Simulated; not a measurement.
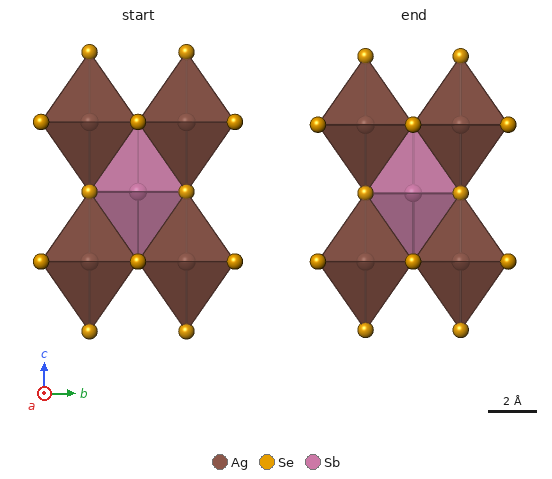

The structure of a crystal of AgSbSe₂ (a generated structure, set up in P4/mmm) before (left) and after (right) a relaxation, at one scale.

Style: polyhedral. Shown: the cell of the calculation, along the a axis.

Computed with an electronic-structure code, DFT, PBEsol, plane waves, PAW.

Input file:
```yaml
crystal:
  lattice:
    - [4.053788824, 0.0, 0.0]
    - [0.0, 4.053788824, 0.0]
    - [0.0, 0.0, 5.8364978057]
  atoms:
    - { symbol: Ag, position: [0.0, 0.0, 0.0] }
    - { symbol: Se, position: [0.0, 0.0, 0.5] }
    - { symbol: Sb, position: [0.5, 0.5, 0.5] }
    - { symbol: Se, position: [0.5, 0.5, 0.0] }
kpoints:
  mp_grid: { grid: [6, 6, 4] }
hamiltonian:
  xc: pbesol
scf:
  occupations: { method: fermi_dirac, width: 0.02 }
relax:
  f_tol: 0.005
  cell: {}
```

### What changed between the two?

No atom moves by more than 0.005 Å relative to the cell. The drawn cell changes as follows: a = b 4.054 → 3.981 Å (−1.8 %), c 5.836 → 5.723 Å (−1.9 %); the volume changes by −5.5 %. Some distances before and after: Ag1–Se2 2.918 → 2.861 Å, Sb3–Se4 2.918 → 2.861 Å, Ag1–Se4 2.866 → 2.815 Å, Se2–Sb3 2.866 → 2.815 Å. The space group stays P4/mmm (No. 123). The energy falls by 63.0 meV per cell of the calculation in 3 accepted moves (4 points after the start). All forces vanish by symmetry, so only the cell relaxes. The pressure goes from −3.66 to −0.01 GPa. At 1 point the geometry stayed and the basis and grid were re-selected for the new cell (energy shift of 1.0 meV per cell of the calculation at most each time).

Run time: the PBEsol relaxation behind this (4 atoms in its input) took 12 s of wall time on 2 threads (processor not recorded). The program was a development build.
